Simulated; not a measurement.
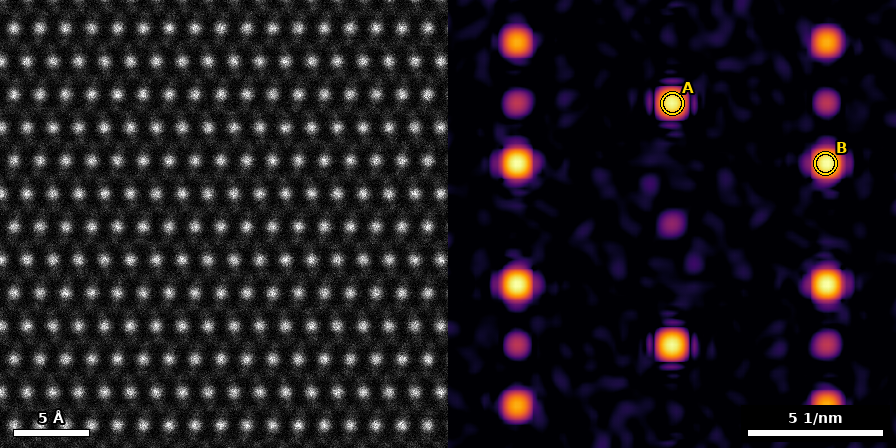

Z-contrast image of a crystal. Simulated incoherent Z contrast: every atom adds Z^1.7 spread by a probe of 0.64 Å full width; channelling and multiple scattering are left out. The probe carries 15 % of its weight in a tail 2.5 times as wide. Shot noise was added.

The right panel is the modulus of the image's Fourier transform on a logarithmic scale.

> Which lattice spacings do the marked spots stand for, and what angle do A and B enclose?

A: 2.2 Å, B: 1.6 Å; A and B enclose about 69°.

The crystal is VO2 (P4_2/mnm, No. 136) along [102]; the spots are (0 -2 0) and (-2 -1 1). Model: the geometry relaxed (final pressure about 20 GPa) with DFT, PAW plane waves, r2scan; the starting structure was generated, so it need not be a known form of this composition.

The run behind this (6 atoms in its input) took 2.3 min on 2 threads of Arm Neoverse V1, with a peak memory of 0.58 GiB. The host was shared, and the program was a development build.
